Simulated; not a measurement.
# GeSe$_{2}$: what the fields show

The calculation's input:

```
crystal:
  lattice:
    - [3.5983186818, 0.0, 0.0]
    - [-1.7991593409, 3.1162353894, 0.0]
    - [0.0, 0.0, 6.1461565839]
  atoms:
    - { symbol: Ge, position: [0.0, 0.0, 0.0] }
    - { symbol: Se, position: [0.3333333333, 0.6666666667, 0.2423790625] }
    - { symbol: Se, position: [0.6666666667, 0.3333333333, 0.7576209375] }
kpoints:
  mp_grid: { grid: [6, 6, 4] }
hamiltonian:
  xc: r2scan
scf:
  occupations: { method: fermi_dirac, width: 0.02 }
  n_extra_bands: 4
output:
  forces: true
  stress: true
  eigenvalues: true
  write_density: true
  write_potential: true
  elf: true
  volumetric_format: npy
```

Run with:

```sh
dft run input.yaml --threads 4 --pin off --max-ram 3686MiB --backend cpu --events-out ev --progress --plain --runs-dir out
```

Below, planes, directions and counts refer to the conventional cell (a = 3.60 Å, b = 3.60 Å, c = 6.15 Å, α = 90.00°, β = 90.00°, γ = 120.00°).

Space group P-3m1; started from the 1T (CdI2) bulk prototype, which need not be the ambient phase.

These are results of DFT, r2SCAN, plane waves, PAW, not measurements.

The density is the valence pseudo-density of a PAW calculation; it isn't the true density close to the nuclei.

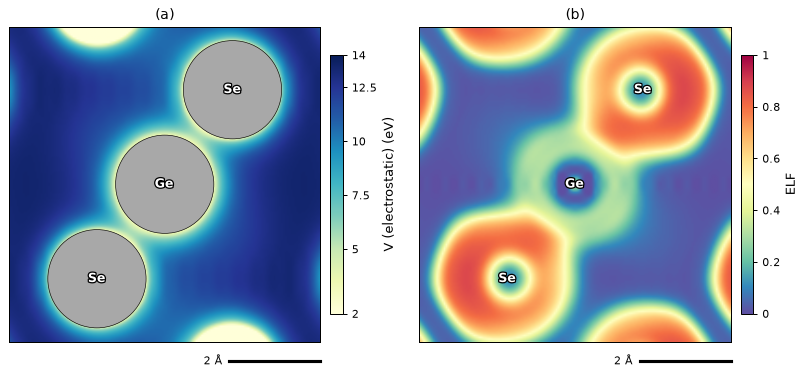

Figure 1. (a) electrostatic potential (local pseudopotential plus Hartree) felt by an electron; (b) electron localisation function on the (110) plane of the conventional cell. Grey discs cover the atomic cores in the potential map.

Describe what can be read from this map.

Answer. The section cuts through Ge and Se sites. Ge–Se (2.56 Å): the ELF is about 0.75 at the midpoint. The ELF also peaks beside Se, away from the bonds: lone-pair regions. Outside the cores the potential energy rises away from the atoms and is highest about 2.5 Å from the nearest atoms; its zero is arbitrary.

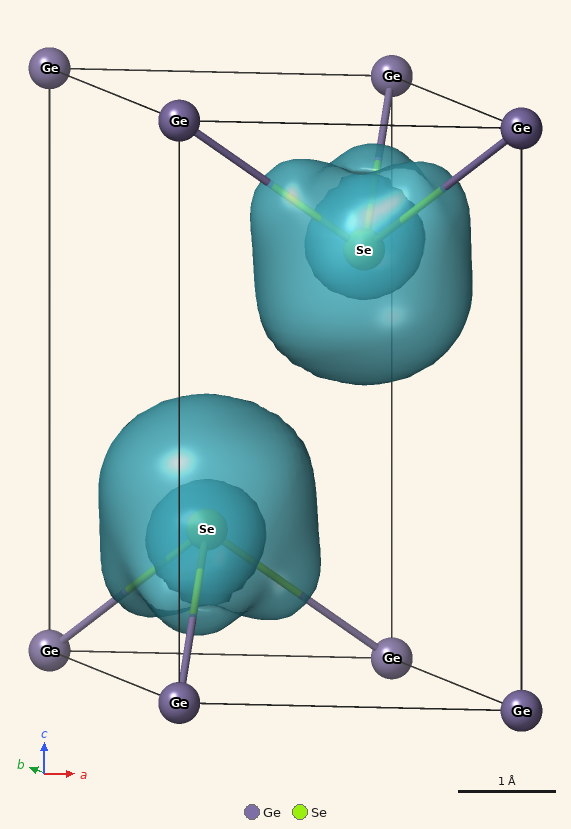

Figure 2. Isosurface of the ELF at 0.7 (cyan), seen slightly off an axis. Core shells and regions of very low density are left out. Sticks mark near contacts.

Where are the electrons localised?

Answer. At this value the surface marks out two regions on Se in which the atom's valence shell and bonds are merged, counted in one cell of 3 atoms. Any copies at cell faces, edges or corners count once.

Run time: the r2SCAN single point behind this (3 atoms in its input) took 4 s of wall time on 4 threads of Arm Neoverse N1, with a peak memory of 0.52 GiB. The host was shared with other jobs. The program was a development build.
